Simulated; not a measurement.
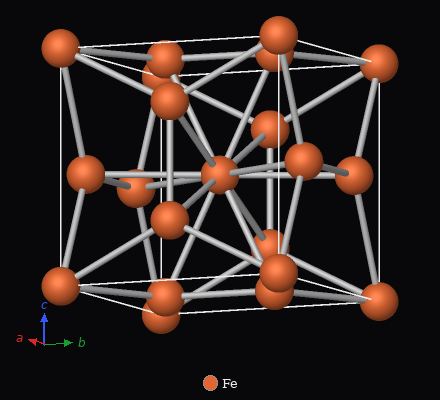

Fe (Pm-3n, No. 223): the end point of a relaxation with DFT, revPBE, plane waves (420 eV) with PAW, scalar-relativistic; the starting structure was generated, so it need not be a known form of this composition.

Space group Pm-3n (No. 223). a = 4.586 Å, b = 4.586 Å, c = 4.586 Å, α = 90.00°, β = 90.00°, γ = 90.00°
```json
{"atom": "Fe", "site": "2a", "symmetry": "m-3.", "x": "0.0000", "y": "0.0000", "z": "0.0000"}
{"atom": "Fe", "site": "6c", "symmetry": "-4m.2", "x": "0.2500", "y": "0.0000", "z": "0.5000"}
```

Q: What will a Z-contrast image along [211] show? The image is simulated as a sum over atoms of Z^1.7, blurred by a 0.50 Å probe (no channelling). The display is stretched by a gamma of 0.65; percentages refer to the linear signal. Shot noise was added.

A: The columns repeat on a rectangular net of 2.65 × 3.24 Å (plane group p2mg). The brightest columns hold 2 Fe per repeat; in falling brightness follow 1 Fe (about 50 %). Brightness is counted from the darkest point of the image. The closest visible columns (Fe and Fe) are 0.81 Å apart in projection. Along the beam the structure repeats every 11.23 Å (by the cell; the image doesn't show it).

```csv
column,atoms along the beam per repeat,peak brightness
Fe,2 Fe,100 %
Fe,1 Fe,50 %
```

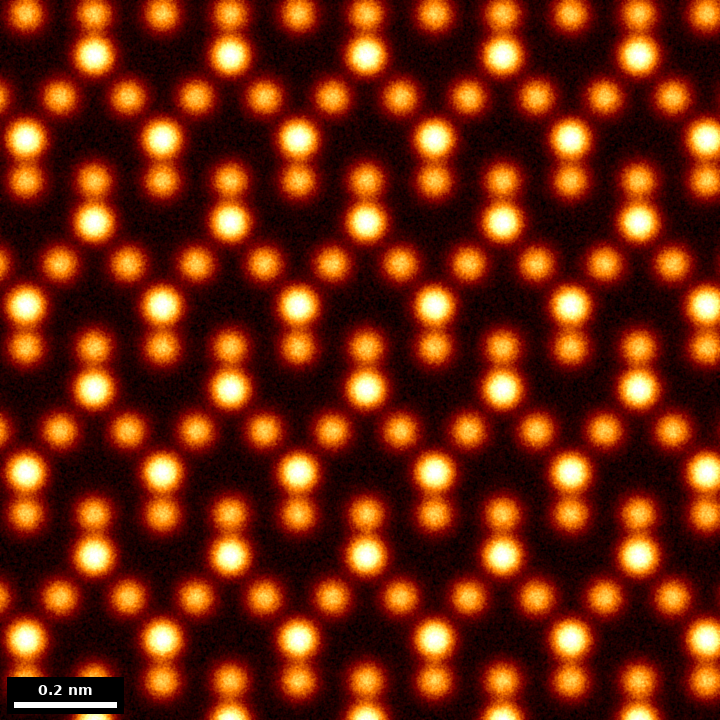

The simulated image.

Cost: the revPBE relaxation behind this (8 atoms in its input) took 87 s on 4 threads of Arm Neoverse N1, with a peak memory of 0.67 GiB. Launch command: `dft run input.yaml --threads 4 --pin off --max-ram 8192MiB --backend cpu --events-out ev --progress --plain --runs-dir out`. The host was shared, and the program was a development build.
